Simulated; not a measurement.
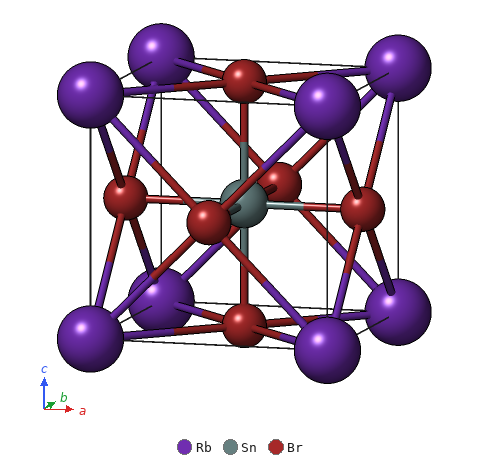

Shown here is a ball-and-stick view of the crystal, taken slightly off an axis. The parallelepiped is the conventional unit cell.

RbSnBr₃, cubic perovskite, space group Pm-3m (No. 221), a = 5.820 Å, b = 5.820 Å, c = 5.820 Å, α = 90.00°, β = 90.00°, γ = 90.00°. It goes back to a structure type filled with these elements by a generator (whether the compound takes this form wasn't checked). Earlier steps of the study, as a rule a relaxation of our own, may have changed the cell and positions, so they can lie some per cent off the listed ones. An electronic-structure calculation with the program was run on it.

This one geometry was computed with an electronic-structure code (DFT, plane waves, PAW) at three levels of theory: HSE06, PBE and r2SCAN. It was relaxed beforehand with r2SCAN.

> How does the band gap change with the level of theory?

PBE: a gap of 0.46 eV, direct; r2SCAN: a gap of 0.64 eV, direct; HSE06: a gap of 0.89 eV, direct.

> Collect the results in a table.

| level | cutoff (eV) | k-mesh of the run's cell | gap (eV) | pressure (GPa) |
| --- | --- | --- | --- | --- |
| HSE06 | 420 | 4×4×4 | 0.89 | 0.3 |
| PBE | 420 | 4×4×4 | 0.46 | 0.7 |
| r2SCAN | 500 | 4×4×4 | 0.64 | 0.0 |

Gaps are taken on the k-mesh or band path of each run.

Wall time of the runs with 5 atoms in the input: PBE single point, 1.9 s; r2SCAN single point, 4.5 s; HSE06 single point, 82 s. They ran on 4 threads of Arm Neoverse V1. Launch command: `dft run input.yaml --threads 4 --pin off --max-ram 4608MiB --backend cpu --events-out ev --progress --plain --runs-dir out`. This isn't a like-for-like benchmark. The hosts were shared with other jobs. The program was a development build.
